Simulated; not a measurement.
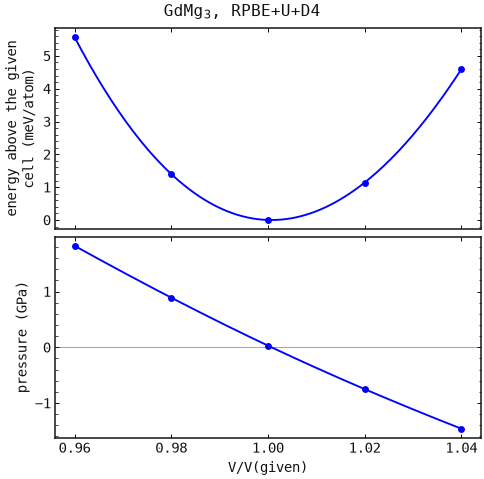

Calculation: plane-wave density functional theory, PAW datasets, Gaussian smearing 0.05 eV: equation of state, the given zero-pressure cell scaled in volume with shape and atoms relaxed (as far as symmetry leaves them free). Level: RPBE with D4, collinear spin. Hubbard U_eff: Gd 6 eV. The state reached is ferromagnetic.

```tsv
setting	value
exact exchange fraction	0
fraction rule	fixed
exchange screening	0 1/Å
wave cutoff	420 eV
k mesh	6×6×6
```

Cell as given: a = 5.176 Å, b = 5.176 Å, c = 5.176 Å, α = 60.00°, β = 60.00°, γ = 60.00°; 4 atoms.

Figure. Energy above the given cell and pressure against V/V(given) for GdMg₃, space group Fm-3m (No. 225) (cell built by us, not taken from a database).

V(given) is 24.51 Å³/atom.

The energy above the given cell is 5.57 meV/atom at V/V(given) 0.96 and 4.59 meV/atom at 1.04; the lowest computed point is at V/V(given) 1.00 (0.00 meV/atom), and no other minimum shows. The pressure falls from 1.82 GPa at V/V(given) 0.96 to −1.46 GPa at 1.04, and changes sign near 1.00. The bulk modulus is 41.3 GPa. The bulk modulus pressure slope is 3.44. The gap on the k mesh is 0 eV.

Keep in mind: filled bands differ between k-points; no spin-orbit coupling, which matters for these elements; state of the open shells carried from another run.

Input of one of the runs behind the figure:
```
crystal:
  lattice:
    - [0.0, 3.6598659411, 3.6598659411]
    - [3.6598659411, 0.0, 3.6598659411]
    - [3.6598659411, 3.6598659411, 0.0]
  atoms:
    - { symbol: Gd, position: [0.0, 0.0, 0.0], spin: 7.88 }
    - { symbol: Mg, position: [0.5, 0.5, 0.5] }
    - { symbol: Mg, position: [0.25, 0.25, 0.25] }
    - { symbol: Mg, position: [0.75, 0.75, 0.75] }
basis:
  ecutwfc: 420
  ecutrho_ratio: 4
kpoints:
  mp_grid: { grid: [6, 6, 6] }
hamiltonian:
  xc: rpbe
  dispersion: d4
  hubbard:
    sites:
      - { species: Gd, l: f, u_eff: 6.0, starting_ns: start.occupation_matrices }
    ns_hold: { iters: 6 }
scf:
  occupations: { method: gaussian, width: 0.05 }
  lower_state_search: "off"
output:
  forces: true
  stress: true
  eigenvalues: true
  populations: true
  hubbard: { sites: [{ species: Gd, l: f }] }
magnetization:
  spin_polarized: true
```

Command:
```bash
dft run input.yaml --threads 4 --pin off --max-ram 6144MiB --backend cpu --events-out ev --progress --plain --runs-dir out
```

Cost: 5 of the runs behind this (inputs of 4 atoms) took 4.1 to 5 s of wall time each (median 4.5 s), on 4 threads of Arm Neoverse V1. The hosts were shared with other jobs. The program was a development build.
